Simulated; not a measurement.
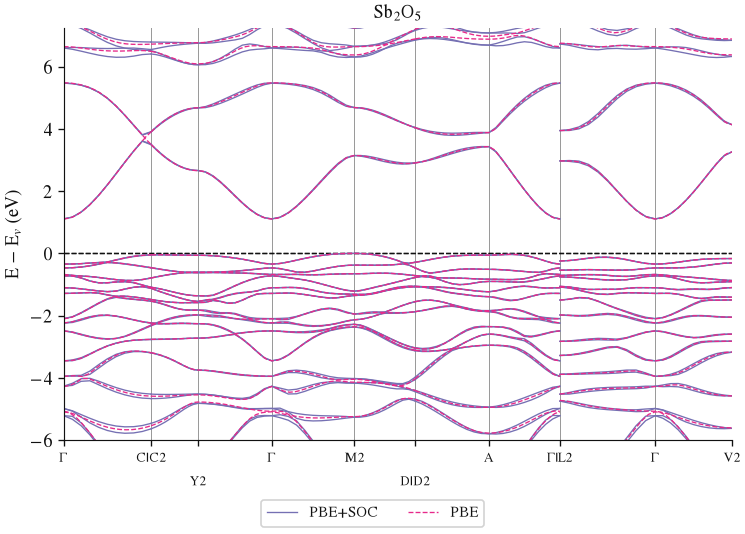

Band structures of Sb$_{2}$O$_{5}$, space group C2 (No. 5), 7 atoms in the cell, by two methods on the same cell. Each is counted from its own valence-band top.

Q: What changes from one method to the other?

A: The gap hardly changes: PBE+SOC gives a gap of 1.11 eV along the path and PBE gives a gap of 1.11 eV along the path.

Settings. PBE+SOC: DFT PBE, spin-orbit coupling, plane waves, PAW, 6×6×6 k mesh, 420 eV cutoff, Gaussian smearing of 0.02 eV. PBE: DFT PBE, scalar-relativistic, plane waves, PAW, no spin polarisation, 6×6×6 k mesh, 420 eV cutoff.

The structure is an invented one, so it need not be a known or stable phase.

Run times: of two timed runs behind this (inputs of 7 atoms), the shorter needed 4.3 min of wall time and the longer 6.8 min, on one thread of Arm Neoverse V1. The hosts were shared with other jobs. The program was a development build.
